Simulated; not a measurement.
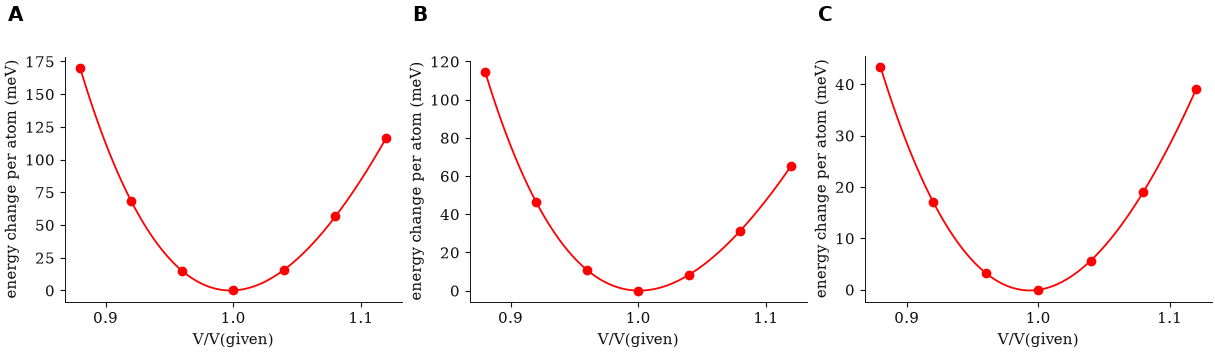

Each panel shows the energy change per atom against V/V(given) for one of these solids: Au, Fd-3m (No. 227), 27.3 Å³/atom; Fe, P6/mmm (No. 191), 10.0 Å³/atom; Sc, Pm-3m (No. 221), 24.9 Å³/atom.

Method: plane-wave DFT, scalar-relativistic PAW made under PBE with cores redone for the functional, no dispersion; the given relaxed cell is scaled uniformly, energy at zero smearing counts from the unscaled cell, pressure at the given Fermi-Dirac smearing is positive in compression. Level: PBEsol, no spin polarisation.

> Match the panels to the solids.

A is Fe (energy change per atom from 0 meV to 170 meV, V0 10 Å³/atom, B0 310 GPa); B is Au (energy change per atom from 0 meV to 115 meV, V0 27.34 Å³/atom, B0 69.4 GPa); C is Sc (energy change per atom from 0.00 meV to 43.39 meV, V0 24.69 Å³/atom, B0 36.9 GPa).

For Fe, limits of the calculation: held non-magnetic: a magnetic state may lie lower.

Time and hardware: 21 timed runs behind this (PBEsol equation of state) needed 0.55 to 6.5 s of wall time each (median 0.94 s), on 2 threads of Arm Neoverse V2 or Intel Xeon Platinum 8488C (Sapphire Rapids). The hosts were shared, so the times are rough. The program was a development build.
